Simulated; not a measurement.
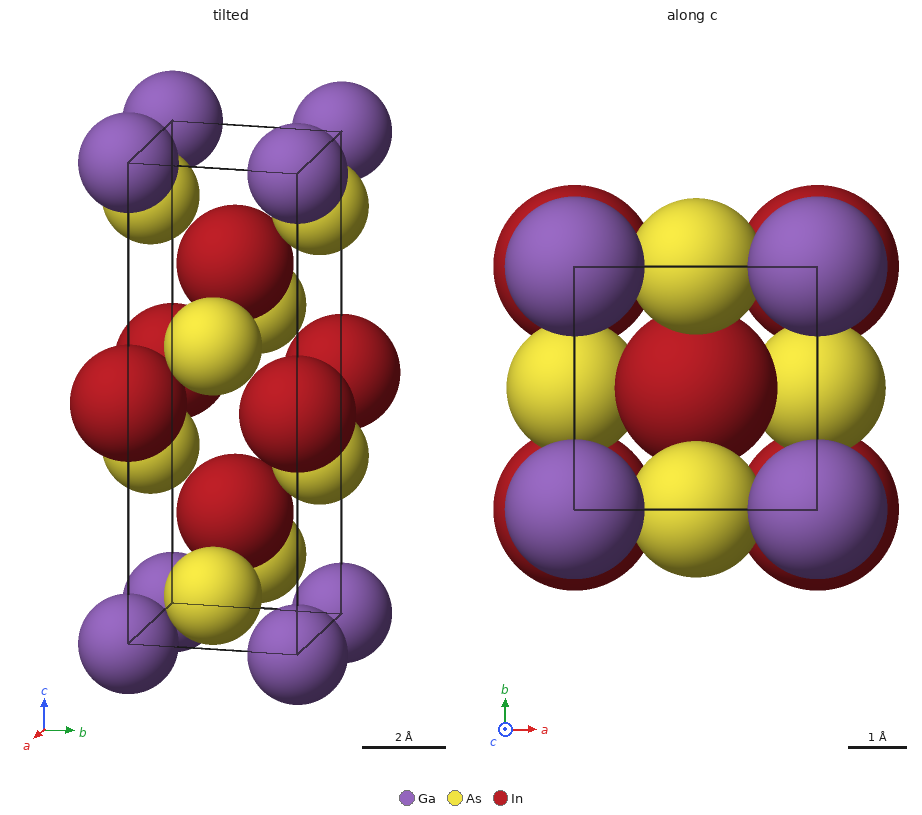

Crystal structure, space-filling style, seen slightly off an axis and along the c axis. One conventional unit cell is outlined, and atoms on its boundary appear in each equivalent place.

In3GaAs4, space group P-4m2 (No. 115), a = 4.237 Å, b = 4.237 Å, c = 12.029 Å, α = 90.00°, β = 90.00°, γ = 90.00°. The initial geometry was a structure type filled with these elements by a generator (whether the compound takes this form wasn't checked). Earlier steps of the study, as a rule a relaxation of our own, may have changed the cell and positions, so they can lie some per cent off the listed ones. The program was used for an electronic-structure calculation on it.

This one geometry was computed with an electronic-structure code (DFT, plane waves, PAW) at three levels of theory: PBE with spin-orbit coupling, HSE06 and r2SCAN. It was relaxed beforehand with r2SCAN.

Which level gives the highest pressure at this volume, and what does that say about its equilibrium volume?

Answer. Highest: PBE with spin-orbit coupling (2.2 GPa), which points to the largest equilibrium volume. Lowest, with the smallest volume: HSE06 (0.1 GPa) and r2SCAN (0.0 GPa). Levels within 0.5 GPa of each other can't be told apart.

How does the band gap change with the level of theory?

Answer. PBE with spin-orbit coupling: a gap of 0.06 eV, direct; r2SCAN: a gap of 0.16 eV, direct; HSE06: a gap of 0.49 eV, direct.

Collect the results in a table.

Answer.
| level | cutoff (eV) | k-mesh of the run's cell | gap (eV) | pressure (GPa) |
| --- | --- | --- | --- | --- |
| PBE with spin-orbit coupling | 420 | 6×6×2 | 0.06 | 2.2 |
| HSE06 | 420 | 4×4×2 | 0.49 | 0.1 |
| r2SCAN | 500 | 6×6×2 | 0.16 | 0.0 |

Gaps are taken on the k-mesh or band path of each run.

Run times: 3 timed runs behind this (inputs of 8 atoms) needed 16 s to 2.8 min of wall time each, on 4 threads of Arm Neoverse V2. Among them: r2SCAN single point, 16 s; HSE06 single point, 2.8 min. Launch command: `dft run input.yaml --threads 4 --pin off --max-ram 6451MiB --backend cpu --events-out ev --progress --plain --runs-dir out`. Each time covers all that its run computed. The hosts were shared with other jobs. The program was a development build.
